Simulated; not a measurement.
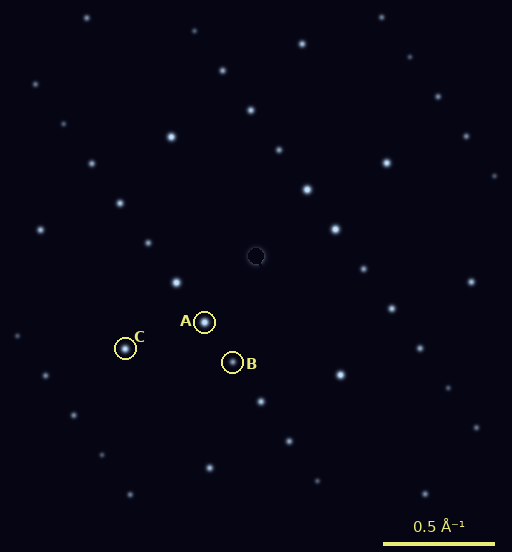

Computed electron diffraction pattern, 200 kV, single scattering only, B = 0.5 Å². The zone axis points towards the electron source and the pattern is seen from the source side.

The sample is In, space group P6/mmm (No. 191), a = 5.26 Å, c = 3.25 Å (hexagonal axes). Structure: the input geometry of an electronic-structure calculation (not necessarily at equilibrium); the starting structure was generated, so it need not be a known form of this composition.

```cif
data_structure
_symmetry_space_group_name_H-M 'P6/mmm'
_symmetry_Int_Tables_number 191
_cell_length_a 5.2605
_cell_length_b 5.2605
_cell_length_c 3.2469
_cell_angle_alpha 90.000
_cell_angle_beta 90.000
_cell_angle_gamma 120.000
_cell_volume 77.81
loop_
_atom_site_label
_atom_site_type_symbol
_atom_site_symmetry_multiplicity
_atom_site_Wyckoff_symbol
_atom_site_fract_x
_atom_site_fract_y
_atom_site_fract_z
_atom_site_occupancy
In1 In 1 a 0.00000 0.00000 0.00000 1
In2 In 2 d 0.33333 0.66667 0.50000 1
```

Spot A is indexed -1 0 1 and spot B -1 -1 1.

What are the indices of the remaining marked spot?

Answer. C = 3A − B = -2 1 2 (d = 1.381 Å).

Find the zone axis.

Answer. The cross product of A and B is parallel to [101]; every spot obeys hu + kv + lw = 0.

The run behind this (3 atoms in its input) took 3.3 s (wall time) on 2 threads (processor not recorded). The program was a development build.
